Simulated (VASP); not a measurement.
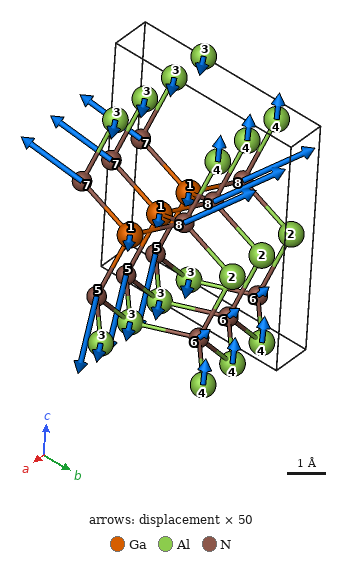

This is a relaxation of a crystal of Al3GaN4 (a generated structure, set up in Cm). The starting structure is drawn; blue arrows show the displacements (the part carried along by the change of the cell is left out), 50 times their true length.

Style: ball-and-stick. Shown: the cell of the calculation, repeated 3 × 1 × 1 with one cell outlined, slightly off an axis.

The run lets cell and atoms move.

Method: Kohn-Sham DFT of a periodic cell, PBEsol, VASP PAW PBE potentials, recommended (VASP).

Input file:
```
SYSTEM = Al3GaN4
  PREC = Accurate
  ENCUT = 600
  EDIFF = 1E-7
  ISMEAR = 0
  SIGMA = 0.02
  LREAL = .FALSE.
  LASPH = .TRUE.
  NELM = 80
  ALGO = Normal
  ISIF = 3
  LWAVE = .FALSE.
  LCHARG = .FALSE.
  GGA = PS
  IBRION = 2
  NSW = 60
  EDIFFG = -0.02
  KPAR = 2
```

Run as
```bash
cat potpaw_PBE.64/Ga_d/POTCAR potpaw_PBE.64/Al/POTCAR potpaw_PBE.64/N/POTCAR > POTCAR
mpirun -np 2 vasp_std > vasp.out
```

Question: Atoms of which element are displaced furthest, and by how much?

Answer: Nitrogen: up to 0.044 Å, against 0.015 Å for aluminium.

Question: What did the optimiser do to the structure, and how much energy did it gain?

Answer: The largest moves relative to the cell, 0.044 Å, are those of N5 and N8. N8 goes roughly along [1 2 2]. By element the largest moves are N 0.044 Å, Al 0.015 Å, Ga 0.009 Å. The drawn cell changes as follows: a 3.148 → 3.145 Å (−0.1 %), b 5.452 → 5.401 Å (−0.9 %), c 5.949 → 5.920 Å (−0.5 %), α 117.3° → 117.1°; the volume changes by −1.4 %. Near-neighbour distances that change, for instance: Al2–N8 1.913 → 1.883 Å, Ga1–N7 1.913 → 1.942 Å, Ga1–N5 1.925 → 1.952 Å, Al2–N7 1.913 → 1.890 Å. Among the angles between lasting bonds that change: N5–Al4–N8 108.2° → 105.6°, Al2–N8–Al4 108.2° → 110.5°. The space group stays Cm (No. 8). The energy falls by 9.4 meV per atom in 9 geometry steps. The largest force component goes from 0.94 to 0.012 eV/Å. Pressure: −2.49 GPa at the start and 0.03 GPa at the end.

Time and hardware: the PBEsol cell relaxation behind this (8 atoms in its input) took 99 s (wall time) on 2 MPI ranks of Intel Xeon Platinum 8488C (Sapphire Rapids). The host was shared with other jobs, which can slow a run.
